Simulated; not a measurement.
System: Be, space group Pm-3m (No. 221).

Structure:
```yaml
crystal:
  lattice:
    - [2.18908, 0.00000, 0.00000]
    - [0.00000, 2.18908, 0.00000]
    - [0.00000, 0.00000, 2.18908]
  atoms:
    - { symbol: Be, position: [0.00000, 0.00000, 0.00000] }
```

Computed with an electronic-structure code: plane-wave DFT, scalar-relativistic PAW made under PBE with cores redone for the functional, no dispersion; the given relaxed cell is scaled uniformly, energy at zero smearing counts from the unscaled cell, pressure at the given Fermi-Dirac smearing is positive in compression. Level: revPBE, no spin polarisation.

```
       setting     value
   wave cutoff    420 eV
smearing width    0.1 eV
        k mesh  16×16×16
```

V(given) is 10.49 Å³/atom.

Predict the energy change per atom and pressure against V/V(given). The V/V(given) takes the values 0.88, 0.92, 0.96, 1.00, 1.04, 1.08, 1.12.

A third-order Birch–Murnaghan fit gives V0 = 10.50 Å³/atom, B0 = 73 GPa and B′ = 3.3. The energy change per atom is 42.19 meV at V/V(given) 0.88 and 28.55 meV at 1.12; the lowest computed point is at V/V(given) 1.00 (0.00 meV), and no other minimum shows. The pressure falls from 11.69 GPa at V/V(given) 0.88 to −6.73 GPa at 1.12, and changes sign near 1.00.

| V/V(given) | energy change per atom (meV) | pressure (GPa) |
| --- | --- | --- |
| 0.88 | 42.19 | 11.69 |
| 0.92 | 17.79 | 7.14 |
| 0.96 | 4.32 | 3.33 |
| 1.00 | 0.00 | 0.13 |
| 1.04 | 3.35 | −2.56 |
| 1.08 | 13.29 | −4.82 |
| 1.12 | 28.55 | −6.73 |

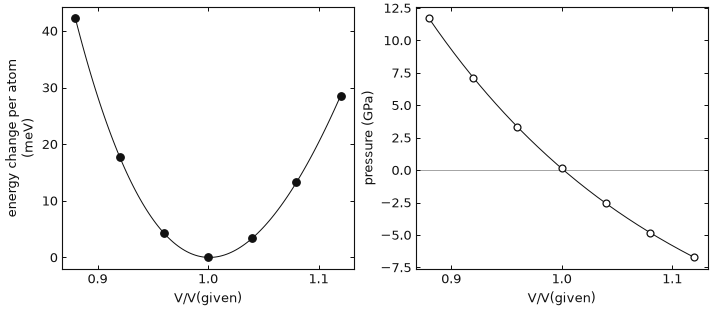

Time and hardware: 7 timed runs behind this (revPBE equation of state) took 0.36 to 0.52 s of wall time each (median 0.37 s), on 2 threads of Intel Xeon Platinum 8488C (Sapphire Rapids). Launch command: `dft run input.yaml --threads 2 --pin off --max-ram 5120MiB --backend cpu --events-out ev --progress --plain --runs-dir out`. The hosts were shared, so the times are rough. The program was a development build.
